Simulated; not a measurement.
**CsMnCl3: density, localisation and related maps**

```
Cl Cs Mn
1.0
     7.18100    0.00000    0.00000
    -3.59050    6.21893    0.00000
     0.00000    0.00000    5.98400
Cl Cs Mn
6 2 2
Direct
  0.15900 0.31800 0.75000
  0.84100 0.15900 0.25000
  0.68200 0.84100 0.75000
  0.84100 0.68200 0.25000
  0.15900 0.84100 0.75000
  0.31800 0.15900 0.25000
  0.33333 0.66667 0.25000
  0.66667 0.33333 0.75000
  0.00000 0.00000 0.50000
  0.00000 0.00000 0.00000
```

Space group P6₃/mmc; built by placing these elements on a known structure type; not relaxed (largest force 1.4 eV/Å); computed pressure about −6 GPa in this cell; computed without spin polarisation.

The calculation used DFT, PAW plane waves, PBEsol.

In a PAW calculation such maps are meaningful between the atoms, not at the nuclei.

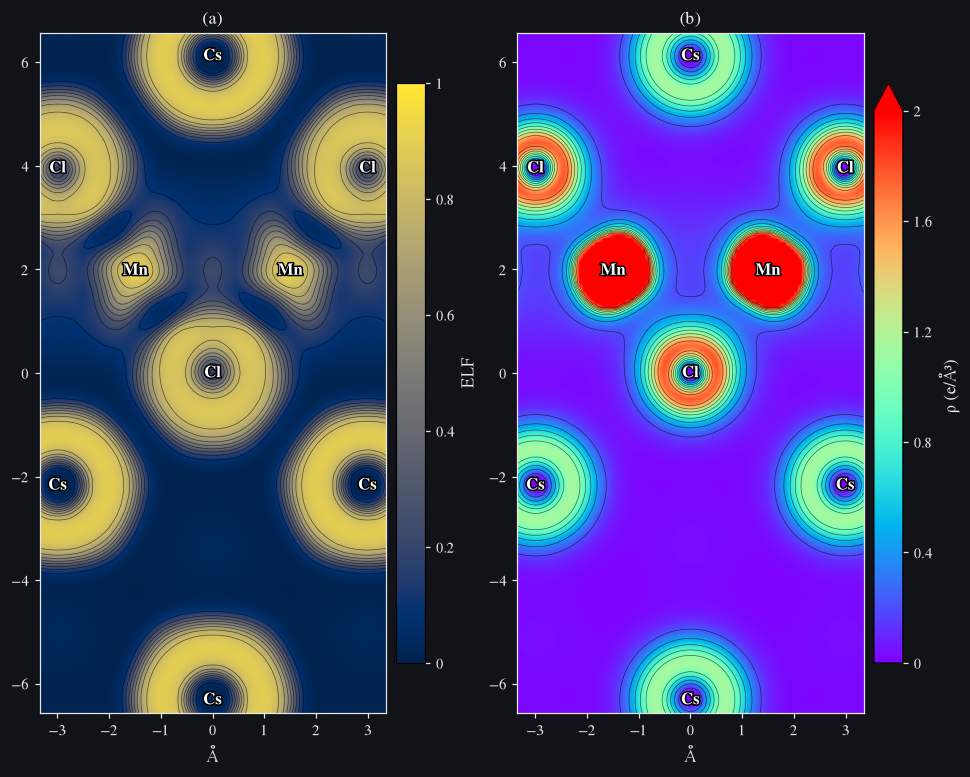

Figure 1. (a) ELF; (b) valence charge density (pseudo) on the (110) plane of the conventional cell.

Interpret the plot.

Answer. Atoms in the plane: Cl, Cs and Mn.
Mn–Cl (2.48 Å): the density is about 0.36 e/Å³ at the midpoint, with its minimum of 0.3 e/Å³ about 1.1 Å from Mn; the ELF peaks at about 0.85 in the valence shell of Cl, 0.8 Å from its nucleus, and is about 0.40 at the midpoint.
Cs–Cl (3.70 Å): ρ is about 0.05 e/Å³ halfway; the ELF is about 0 at the midpoint: no shared electron pair shows on this line.
Between the atoms the lowest density in this plane is 0.008 e/Å³.
The features right at Cs and Mn lie inside the PAW spheres, where the map follows smoothed inner orbitals and isn't to be read closely.

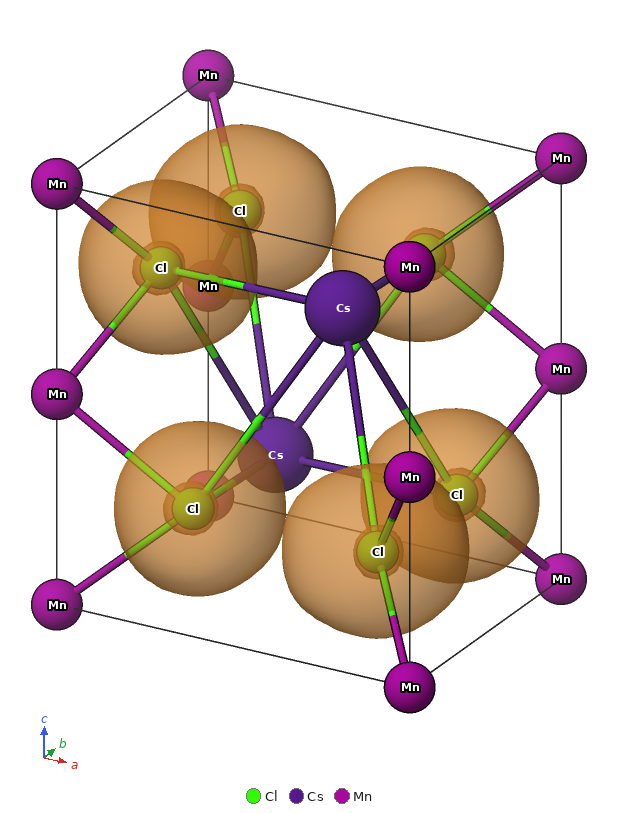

Figure 2. Isosurface of the electron localisation function at 0.65 (orange), seen slightly off an axis. Only the valence region is drawn (cores and ρ < 0.01 e/Å³ removed). Sticks mark near contacts.

Identify the bonds, lone pairs and shells in this picture.

Answer. At this value the surface marks out six regions wrapped around Cl (the valence shell of each), counted in one cell of 10 atoms. Any copies at cell faces, edges or corners count once. Profiles from the grid: Cs–Cl (3.59 Å): the ELF is about 0.05 at the midpoint; no localised pair shows between them.

Metal or insulator at this level of theory?

Answer. It has no gap at the Fermi level in this calculation; for some compounds with open d or f shells that is a failure of the functional, or of the magnetic order tried, and not a property.

How much charge does the calculation move between the atoms?

Answer. Electrons move from Cs and Mn towards Cl. Bader charges: Cl −0.64, Cs +0.87 and Mn +1.04 e.

The run behind this (10 atoms in its input) took 1.9 min of wall time on one thread of Arm Neoverse V2, with a peak memory of 0.88 GiB. Launch command: `dft run input.yaml --threads 1 --pin off --max-ram 2560MiB --backend cpu --events-out ev --progress --plain --runs-dir out`. The host was shared, so the time is rough. The program was a development build.
